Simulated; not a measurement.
Input of the run:

```
crystal:
  lattice:
    - [2.6984283285, 0.0, 0.0]
    - [-1.3492141643, 2.3369074828, 0.0]
    - [0.0, 0.0, 5.5305704978]
  atoms:
    - { symbol: Si, position: [0.0, 0.0, 0.0] }
    - { symbol: O, position: [0.3333333333, 0.6666666667, 0.1655642964] }
    - { symbol: O, position: [0.6666666667, 0.3333333333, 0.8344357036] }
kpoints:
  mp_grid: { grid: [16, 16, 9] }
  band_path:
    path:
      - [0.0, 0.0, 0.0]
      - [0.5, 0.0, 0.0]
      - [0.3333333333, 0.3333333333, 0.0]
      - [0.0, 0.0, 0.0]
      - [0.0, 0.0, 0.5]
      - [0.5, 0.0, 0.5]
      - [0.3333333333, 0.3333333333, 0.5]
      - [0.0, 0.0, 0.5]
      - [0.5, 0.0, 0.5]
    npoints: 8
scf:
  occupations: { method: fermi_dirac, width: 0.03 }
hamiltonian:
  xc: pbe
  pseudopotentials: { kind: all_electron, lapw: { basis_error: 0.001 } }
output:
  forces: true
  stress: true
  eigenvalues: true
  populations: true
  dos: { projected: true, de: 0.2, e_range: [-14, 8] }
```

Command:
```bash
dft run input.yaml --threads 1 --pin off --max-ram 3072MiB --backend cpu --events-out ev --progress --plain --runs-dir out
```

Predict the main features of the band structure and density of states. The path is Γ–M–K–Γ–A–L–H–A–L.

The material is gapped. The gap along this path is 6.26 eV and indirect, from the valence-band top between K and Γ to the conduction-band bottom at Γ; the smallest direct gap is 6.72 eV, at Γ. The top valence band spans 0.9 eV and the lowest conduction band 4.2 eV. The direct gaps are 11.17 eV at H, 8.87 eV at L and 7.79 eV at A. By projected weight, the top eV of the valence band is O 2p almost alone.

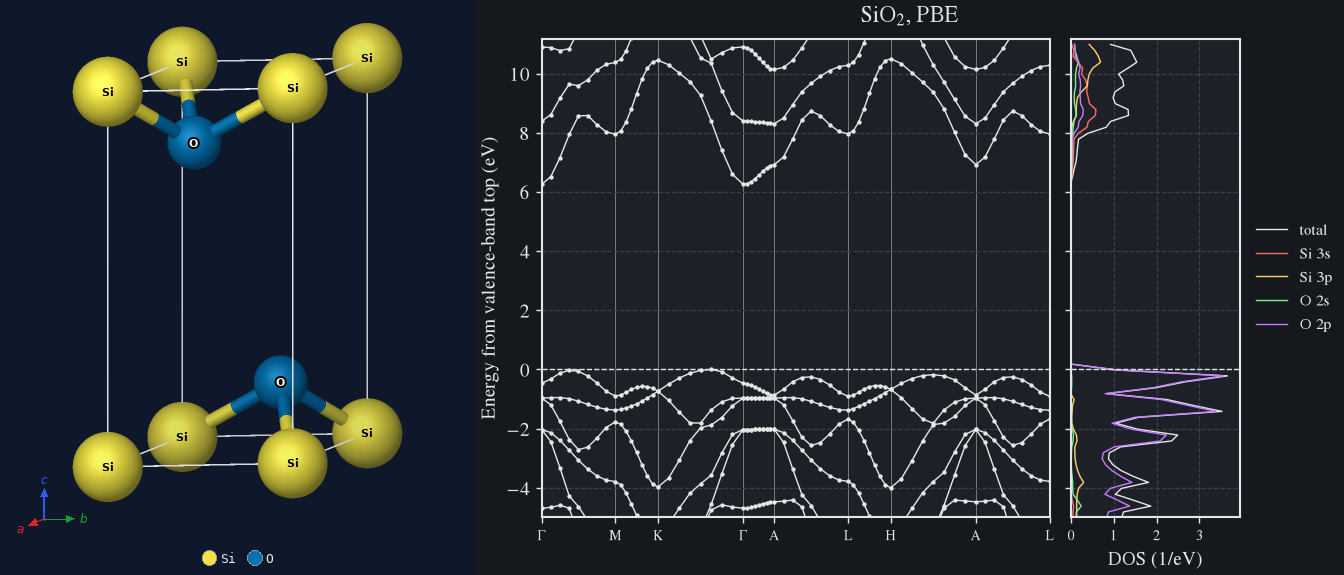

Band structure and density of states, beside the structure. Energies are counted from the top of the valence band. The path runs straight from each named point to the next. The partial curves are projected on atomic shells.

Time and hardware: the calculation behind this (3 atoms in its input) needed 32 s on one thread (processor not recorded). The program was a development build.
